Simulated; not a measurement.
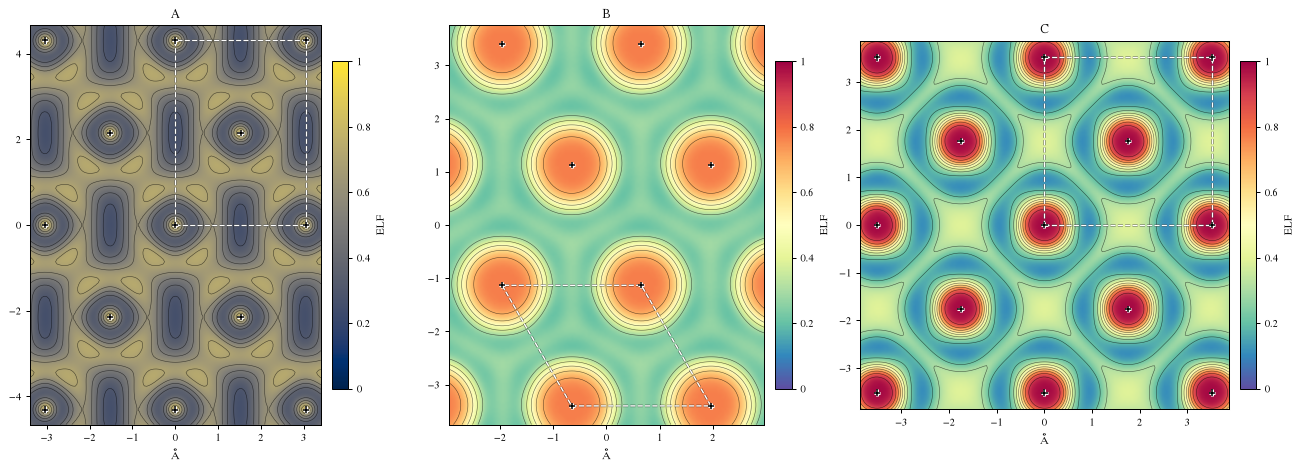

The electron localisation function of 3 systems, each on a plane through atoms (crosses mark nuclei in the plane).

Computed with DFT, r2SCAN, plane waves (500 eV) with PAW, scalar-relativistic.

System 1: Co, the (100) plane of the conventional cell. Space group Fm-3m; set up as Co, fcc; a generated structure, not necessarily the stable one; spin-polarised.

```
Co
1.0
     3.51472    0.00000    0.00000
     0.00000    3.51472    0.00000
     0.00000    0.00000    3.51472
Co
4
Direct
  0.00000 0.00000 0.00000
  0.50000 0.50000 0.00000
  0.50000 0.00000 0.50000
  0.00000 0.50000 0.50000
```

System 2: Rh, the (001) plane of the conventional cell. Space group P6₃/mmc; set up as Rh, dhcp; a generated structure, not necessarily the stable one; changed on purpose from its base cell (volume × 0.92); computed pressure about 29 GPa in this cell; computed without spin polarisation.

```
CELL_PARAMETERS angstrom
2.61662 0.00000 0.00000
-1.30831 2.26606 0.00000
0.00000 0.00000 8.53882
ATOMIC_POSITIONS crystal
Rh 0.00000 0.00000 0.00000
Rh 0.00000 0.00000 0.50000
Rh 0.33333 0.66667 0.25000
Rh 0.66667 0.33333 0.75000
```

System 3: Si, the (101̄) plane of the conventional cell. Space group Im-3m; set up as Si, bcc; a generated structure, not necessarily the stable one; a base cell at its own volume.

```xyz
2
Lattice="3.0453 0.0000 0.0000 0.0000 3.0453 0.0000 0.0000 0.0000 3.0453" Properties=species:S:1:pos:R:3 pbc="T T T"
Si    0.0000    0.0000    0.0000
Si    1.5226    1.5226    1.5226
```

**Match each panel to its system.**

Panel A is system 3, Si: the plane holds Si. Si–Si (2.64 Å): the ELF peaks at about 0.75 between the atoms. Panel B is system 2, Rh: the plane holds Rh. Rh–Rh (2.62 Å): the ELF is about 0.25 at the midpoint (no shared electron pair shows on this line). Panel C is system 1, Co: the plane holds Co. Co–Co (2.49 Å): the ELF is about 0.25 at the midpoint; no shared electron pair shows on this line.

Timing: 3 timed runs behind this took 4.8 to 56 s of wall time each, on one thread of Intel Xeon Platinum 8259CL (Skylake/Cascade Lake). Launch command: `dft run input.yaml --threads 1 --pin off --max-ram 3584MiB --backend cpu --events-out ev --progress --plain --runs-dir out`. The hosts were shared, so the times are rough. The program was a development build.
